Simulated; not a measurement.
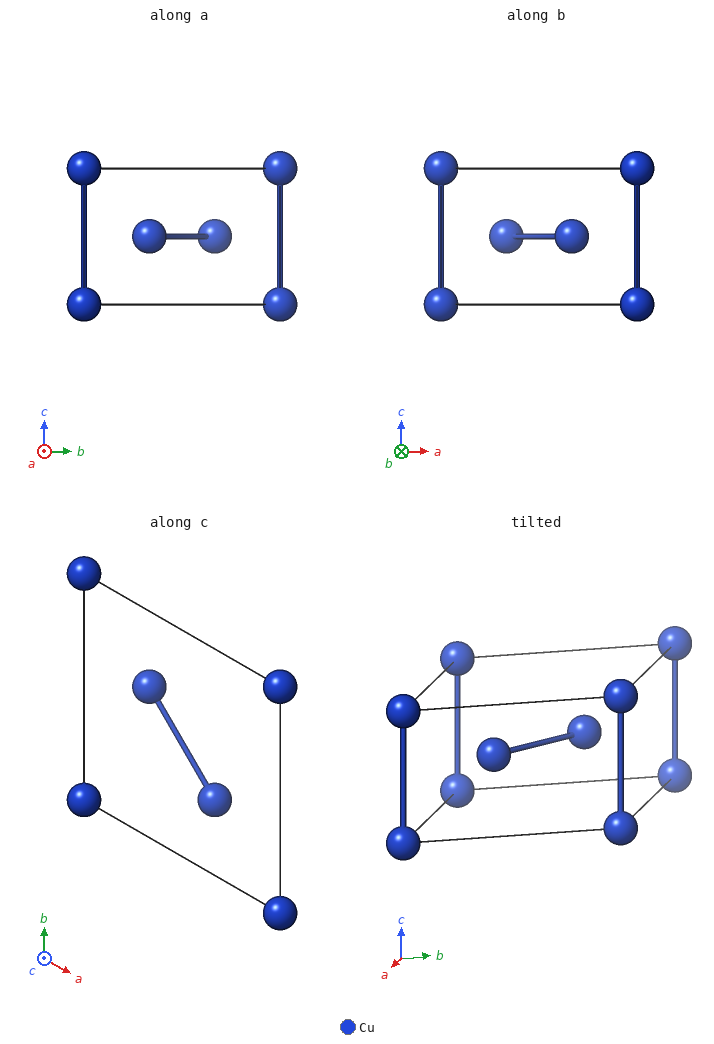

The figure gives a ball-and-stick picture of the atoms, viewed along the a axis, along the b axis, along the c axis and slightly off an axis. The conventional unit cell is drawn as a box.

Lattice parameters: a = 4.1262 Å, b = 4.1262 Å, c = 2.4784 Å, α = 90.000°, β = 90.000°, γ = 120.000°.

Q: Express the structure as a CIF in P1 with every atom of the cell.

A:
```cif
data_structure
_symmetry_space_group_name_H-M 'P 1'
_symmetry_Int_Tables_number 1
_cell_length_a 4.1262
_cell_length_b 4.1262
_cell_length_c 2.4784
_cell_angle_alpha 90.000
_cell_angle_beta 90.000
_cell_angle_gamma 120.000
_cell_volume 36.54
loop_
_atom_site_label
_atom_site_type_symbol
_atom_site_fract_x
_atom_site_fract_y
_atom_site_fract_z
_atom_site_occupancy
Cu1 Cu 0.0000 0.0000 0.0000 1
Cu2 Cu 0.3333 0.6667 0.5000 1
Cu3 Cu 0.6667 0.3333 0.5000 1
```

The cell started as a structure type filled with this element by a generator (whether the element takes this form wasn't checked). Atoms and cell were optimised with DFT, PBE, plane waves (420 eV) with PAW, scalar-relativistic.

The PBE relaxation behind this (3 atoms in its input) took 42 s (wall time) on one thread (processor not recorded). The program was a development build.
